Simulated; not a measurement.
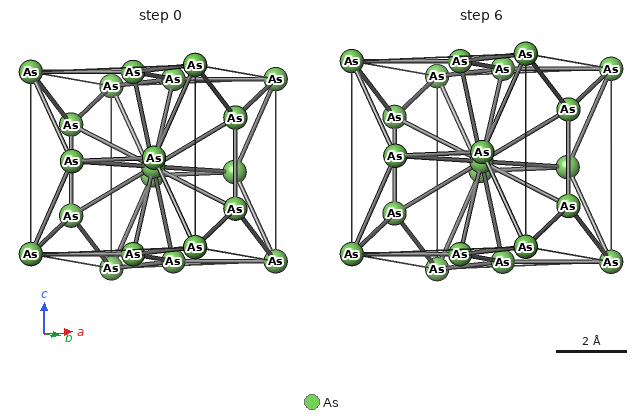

The structure of crystalline As (a generated structure, set up in Pm-3n) before (left) and after (right) a relaxation, at one scale.

A ball-and-stick model of the cell of the calculation, seen from a free direction.

Phase: A15.

Computed with DFT, BLYP, plane waves (420 eV) with PAW, scalar-relativistic. (plane-wave cutoff 420 eV; k-point mesh 5 × 5 × 5; occupations fermi dirac; smearing width 0.1 eV; no spin polarisation; cell and atoms relaxed; force threshold 0.01 eV/Å; at most 60 steps)

> What changed between the two?

After 4 accepted moves (6 points after the start) the energy has fallen by 1.098 eV per cell of the calculation. All forces vanish by symmetry, so only the cell relaxes. Pressure: 14.86 GPa at the start and 0.00 GPa at the end. At 2 points the geometry stayed and the basis and grid were re-selected for the new cell (energy shift of 9.6 meV per cell of the calculation at most each time). The atoms keep their places relative to the cell (all moves are under 0.005 Å). The drawn cell changes as follows: a = b = c 5.271 → 5.582 Å (+5.9 %); the volume changes by +18.8 %. Some distances before and after: As–As 2.946 → 3.120 Å, As–As 2.635 → 2.791 Å. The space group stays Pm-3n (No. 223).

The BLYP relaxation behind this (8 atoms in its input) took 10 s of wall time on 4 threads of Arm Neoverse V2, with a peak memory of 0.6 GiB. The command was `dft run input.yaml --threads 4 --pin off --max-ram 8192MiB --backend cpu --events-out ev --progress --plain --runs-dir out`. The host was shared, so the time is rough. The program was a development build.
